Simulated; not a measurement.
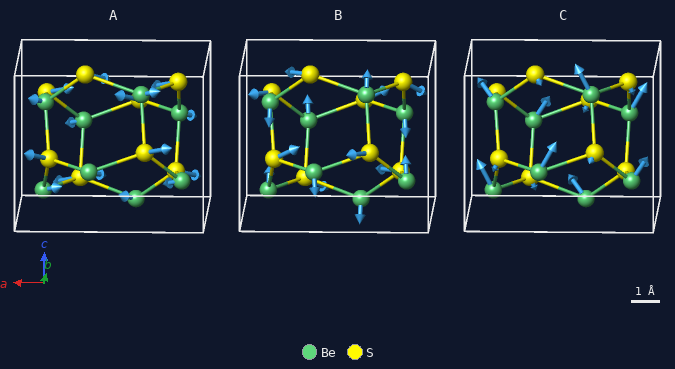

Modes of crystalline BeS (a generated structure), space group I4cm (No. 108), at the zone centre. The blue arrows are the displacements of the atoms (eigenvector over the root of the mass), of arbitrary overall length and sign. The picture is a ball-and-stick view of the conventional cell (2 times the calculation's cell), seen from a free direction. Lengths and directions refer to the drawn axes.

Computed with DFT PBE, scalar-relativistic, plane waves, PAW.

Frequencies are those without the non-analytic (LO–TO) term.

**Give the symmetry species and the selection rules of each.**

A is A₂, silent by symmetry (neither infrared- nor Raman-active) (222 cm⁻¹). B is B₂, Raman-active by symmetry (377 cm⁻¹). C is A₁, infrared- and Raman-active by symmetry (555 cm⁻¹).

Cost: the PBE phonon run behind this took 18 min on one thread of Arm Neoverse V1, with a peak memory of 1.6 GiB. The host was shared, so the time is rough. The program was a development build.
